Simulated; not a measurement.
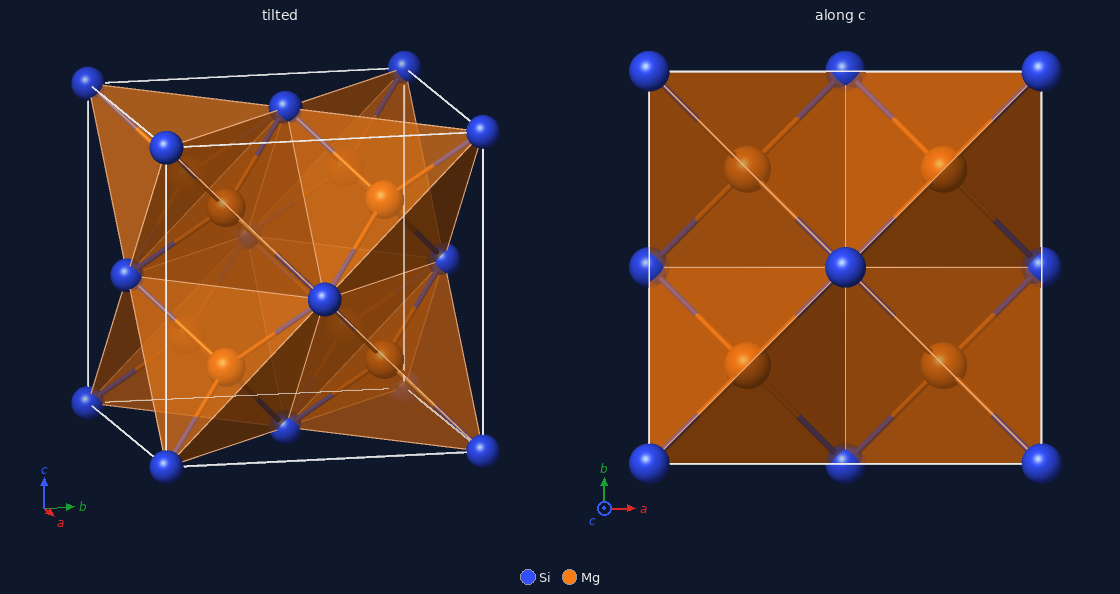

Crystal structure, polyhedral style, seen slightly off an axis and along the c axis. The conventional unit cell is outlined; an atom on or near a face, edge or corner is repeated at each equivalent position.

Mg2Si, antifluorite, space group Fm-3m (No. 225), a = 6.338 Å, b = 6.338 Å, c = 6.338 Å, α = 90.00°, β = 90.00°, γ = 90.00°. Source of the structure: a structure type filled with these elements by a generator (whether the compound takes this form wasn't checked). Earlier steps of the study may have refined or changed the cell and positions. The program was used for an electronic-structure calculation on it.

This one geometry was computed with an electronic-structure code (DFT, plane waves, PAW) at three levels of theory: PBE, HSE06 and r2SCAN. It was relaxed beforehand with r2SCAN.

How does the band gap change with the level of theory?

Answer. PBE: a gap of 0.20 eV, indirect; r2SCAN: a gap of 0.45 eV, indirect; HSE06: a gap of 0.56 eV, indirect.

Collect the results in a table.

Answer.
| level | cutoff (eV) | k-mesh of the run's cell | gap (eV) | pressure (GPa) |
| --- | --- | --- | --- | --- |
| PBE | 420 | 8×8×8 | 0.20 | 0.7 |
| HSE06 | 420 | 6×6×6 | 0.56 | 0.0 |
| r2SCAN | 500 | 8×8×8 | 0.45 | 0.0 |

Gaps are taken on the k-mesh, the band path or extra points of each run.

Wall-clock times with 3 atoms in the input: PBE single point, 0.8 s on 2 threads; r2SCAN single point, 1.9 s on 2 threads; HSE06 single point, 71 s on one NVIDIA H100 GPU, with 2 threads. They ran on 2 threads of AMD EPYC 7R13 (Zen 3), plus one NVIDIA H100 GPU for one of the runs. This isn't a like-for-like benchmark. The hosts were shared with other jobs. The program was a development build.
